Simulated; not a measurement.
System: InGaN2 (ordered alloy on zincblende lattice), space group P-4m2 (No. 115), 4 atoms in the cell, relaxed with r2SCAN; a = 3.340 Å, c = 4.792 Å (tetragonal axes). Starting point: PBE, built-in PAW set, no spin polarisation, no spin-orbit coupling, 4×4×4 k mesh, 420 eV cutoff, fixed occupations. Many-body step: G0W0 with empty bands 159, screening cutoff 120 eV and frequency treatment contour deformation.

In PBE the smallest gap over these k points is 0.31 eV, with direct gaps of 0.31 eV at Γ, 3.81 eV at R and 5.17 eV at M.

> What does G0W0 give?

Over the k points that were corrected, the smallest gap goes from 0.31 eV in PBE (direct at Γ) to 0.74 eV in G0W0 (direct at Γ), a change of +0.43 eV. Counted from the valence top, the lowest empty level moves by +0.43 eV at Γ, +0.49 eV at R and +0.20 eV at M; over the 7 points that were corrected the shifts run from +0.20 to +0.68 eV: a spread of 0.48 eV on a mean of 0.49 eV, so one scissor shift doesn't describe this level. Only two empty levels a point were corrected, so a higher one could drop under them. The top filled level also moves against the valence top, by −0.16 eV at M. Down to 2.5 eV under the top, the filled levels drop by about 0.07 eV more for each eV of depth, so the valence band is stretched by about 7 %.

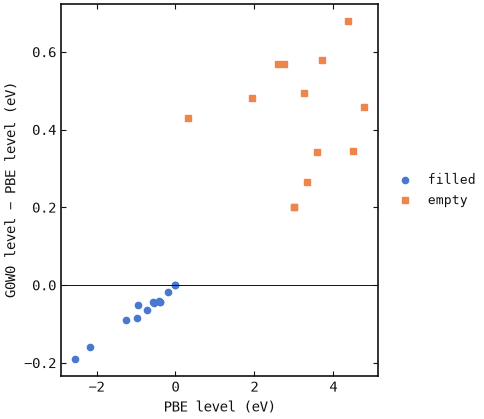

Change of each level from PBE to G0W0 against its PBE energy, both sets counted from their own valence top.

```
k point  PBE direct gap (eV)  G0W0 direct gap (eV)
      Γ                 0.31                  0.74
      R                 3.81                  4.35
      M                 5.17                  5.53
```

The k mesh is coarse (spacing up to 0.47 Å⁻¹), so the values aren't converged. The filled d shell of Ga and In makes such GW gaps lie low. The GW screening of so narrow a gap isn't settled on this k mesh. The cell was built by a generator and needn't be a form met in nature. Bands, cutoffs and mesh are finite, so these values aren't at the basis limit.

Cost: the run behind this (4 atoms in its input) took 72 s of wall time on 2 threads (processor not recorded). Command: `dft run input.yaml --threads 2 --pin off --max-ram 2211MiB --backend cpu --events-out ev --progress --plain --runs-dir out`. The program was a development build.
